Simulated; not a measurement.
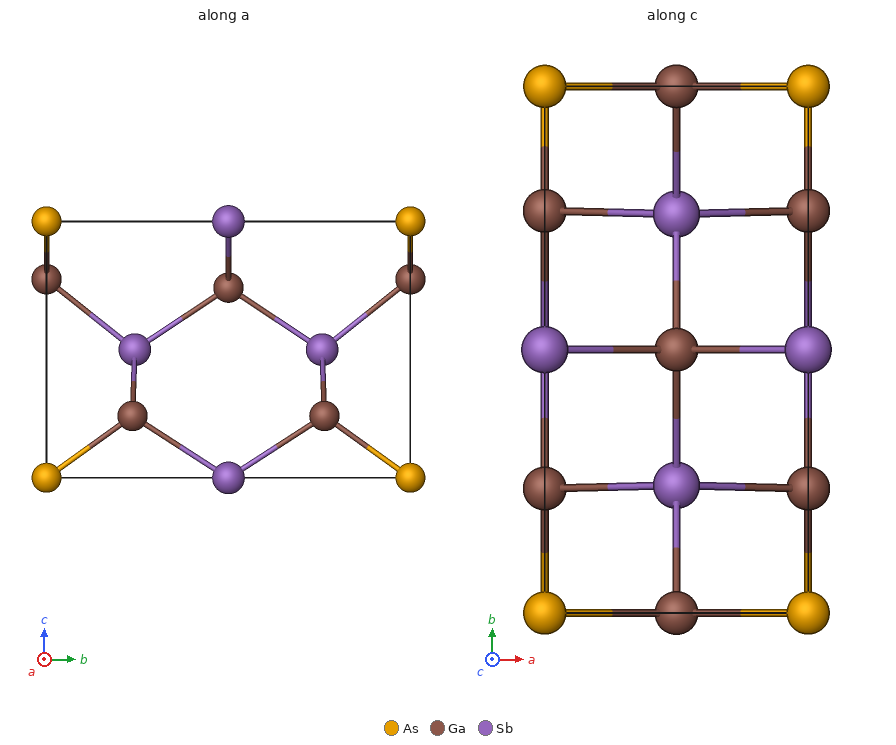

View along the a axis and along the c axis, drawn as a ball-and-stick model. The frame is the conventional unit cell; atoms at its boundary are shown with their periodic copies.

Ga₄Sb₃As, space group Pmm2 (No. 25), a = 4.26 Å, b = 8.52 Å, c = 6.00 Å, α = 90.00°, β = 90.00°, γ = 90.00°.

Calculation details: difference of finished runs, DFT, r2SCAN, plane waves, PAW; a kinetic-energy cutoff of 500 eV.

How large a gap does the method give, if there is one?

A semiconductor at this level, with a gap of 0.27 eV.

It goes back to a structure type filled with these elements by a generator (whether the compound takes this form wasn't checked). Earlier steps of the study, as a rule a relaxation of our own, may have changed the cell and positions, so they can lie some per cent off the listed ones. It went into a calculation with the program.
